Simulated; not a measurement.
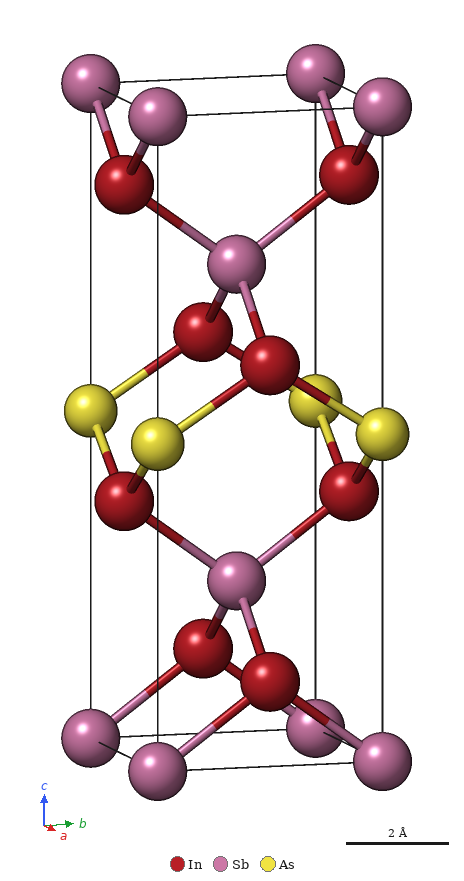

Ball-and-stick model, viewed slightly off an axis. The wireframe shows the simulation cell.

```xyz
8
Lattice="4.6167 0.0000 0.0000 0.0000 4.6167 0.0000 0.0000 0.0000 13.0296" Properties=species:S:1:pos:R:3 pbc="T T T"
In    2.3083    0.0000   11.3447
In    0.0000    2.3083    1.6849
In    2.3083    0.0000    5.0465
In    4.6167    2.3083    7.9831
Sb    0.0000    0.0000   13.0296
Sb    2.3083    2.3083    3.3647
Sb    2.3083    2.3083    9.6649
As    4.6167    0.0000    6.5148
```

Computed with DFT LDA, scalar-relativistic, plane waves, PAW. Settings: a 420 eV plane-wave basis, the zone sampled with 8×8×4 points, Gaussian smearing of 0.1 eV, no spin polarisation.

Give the Bader charge of each element.

In +0.39 to +0.51 e; Sb -0.39 e; As -0.63 e.

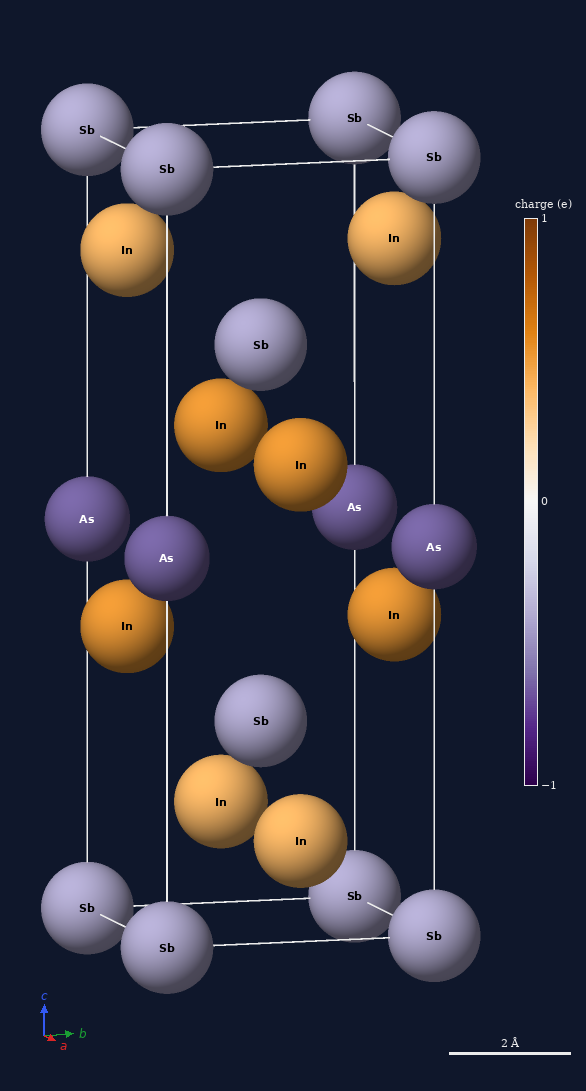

The atoms coloured by those charges.

The structure was taken from a structure type filled with these elements by a generator (whether the compound takes this form wasn't checked). Earlier steps of the study, as a rule a relaxation of our own, may have changed the cell and positions, so they can lie some per cent off the listed ones. It was run through an electronic-structure code as a DFT input.

Cost: the LDA single point behind this (8 atoms in its input) needed 12 min of wall time on one thread of Intel Xeon at 2.5 GHz (Skylake/Cascade Lake), with a peak memory of 1.7 GiB. Command: `dft run input.yaml --threads 1 --pin off --max-ram 2560MiB --backend cpu --events-out ev --progress --plain --runs-dir out`. The host was shared, and the program was a development build.
